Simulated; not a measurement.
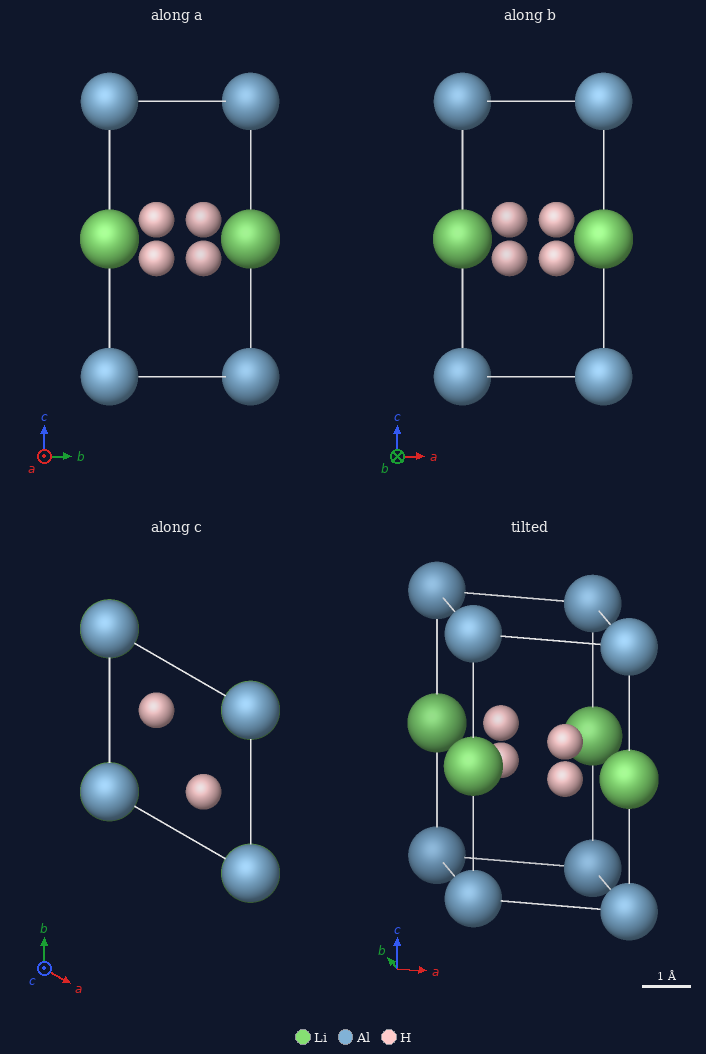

An orthographic spheres-only view of the structure, along the a axis, along the b axis, along the c axis and slightly off an axis. Atoms at the boundary of the conventional unit cell (the box) are drawn once for each face, edge or corner they touch.

Lattice parameters: a = 3.4295 Å, b = 3.4295 Å, c = 5.7928 Å, α = 90.000°, β = 90.000°, γ = 120.000°.

### Record the structure as a CIF with its space group and independent sites, with free fractional coordinates to two decimals.

```cif
data_structure
_symmetry_space_group_name_H-M 'P 6/m m m'
_symmetry_Int_Tables_number 191
_cell_length_a 3.4295
_cell_length_b 3.4295
_cell_length_c 5.7928
_cell_angle_alpha 90.000
_cell_angle_beta 90.000
_cell_angle_gamma 120.000
_cell_volume 59.01
loop_
_atom_site_label
_atom_site_type_symbol
_atom_site_symmetry_multiplicity
_atom_site_Wyckoff_symbol
_atom_site_fract_x
_atom_site_fract_y
_atom_site_fract_z
_atom_site_occupancy
Li1 Li 1 b 0.00 0.00 0.50 1
Al1 Al 1 a 0.00 0.00 0.00 1
H1 H 4 h 0.3333 0.6667 0.43 1
```

The structure comes from a random cell made by a generator, so it need not be a real form of the compound. The geometry was optimised with DFT PBE, scalar-relativistic, plane waves, PAW.

Cost: the PBE cell relaxation behind this (6 atoms in its input) took 37 s (wall time) on one thread of Arm Neoverse N1, with a peak memory of 0.36 GiB. Command: `dft run input.yaml --threads 1 --pin off --max-ram 2048MiB --backend cpu --events-out ev --progress --plain --runs-dir out`. The host was shared, and the program was a development build.
